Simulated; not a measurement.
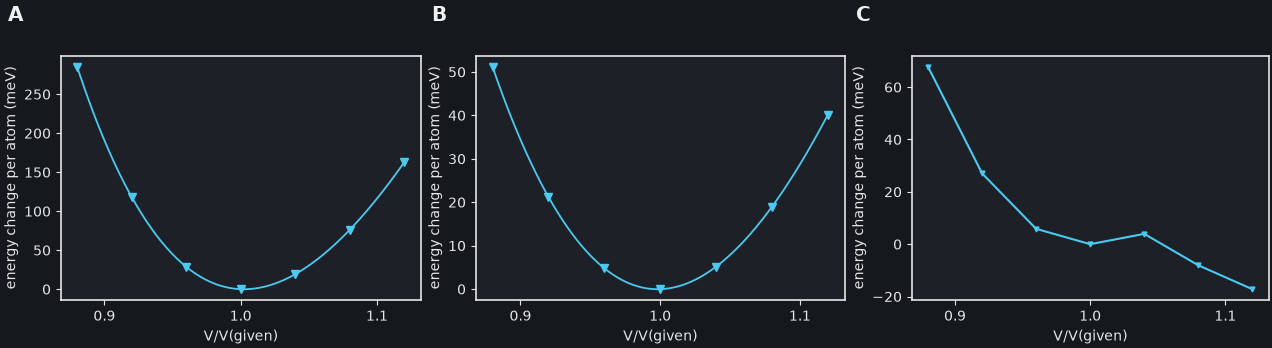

Each panel shows the energy change per atom against V/V(given) for one of these solids: Ir, Im-3m (No. 229), 14.8 Å³/atom; La, Im-3m (No. 229), 38.3 Å³/atom; V, Fd-3m (No. 227), 19.9 Å³/atom.

Method: plane-wave DFT, scalar-relativistic PAW made under PBE with cores redone for the functional, no dispersion; the given relaxed cell is scaled uniformly, energy at zero smearing counts from the unscaled cell, pressure at the given Fermi-Dirac smearing is positive in compression. Level: r2SCAN, spin-polarised. The state reached is ferromagnetic.

**Match the panels to the solids.**

A is Ir (energy change per atom from 0 meV to 285 meV, V0 14.84 Å³/atom, B0 319 GPa); B is La (energy change per atom from 0.00 meV to 51.20 meV, V0 38.24 Å³/atom, B0 26.2 GPa); C is V (energy change per atom from −17.20 meV to 67.80 meV).

Cost: 21 timed runs behind this (r2SCAN equation of state) needed 6.5 to 30 s of wall time each (median 11 s), on 2 threads of various Arm Neoverse and Intel Xeon processors. The hosts were shared with other jobs. The program was a development build.
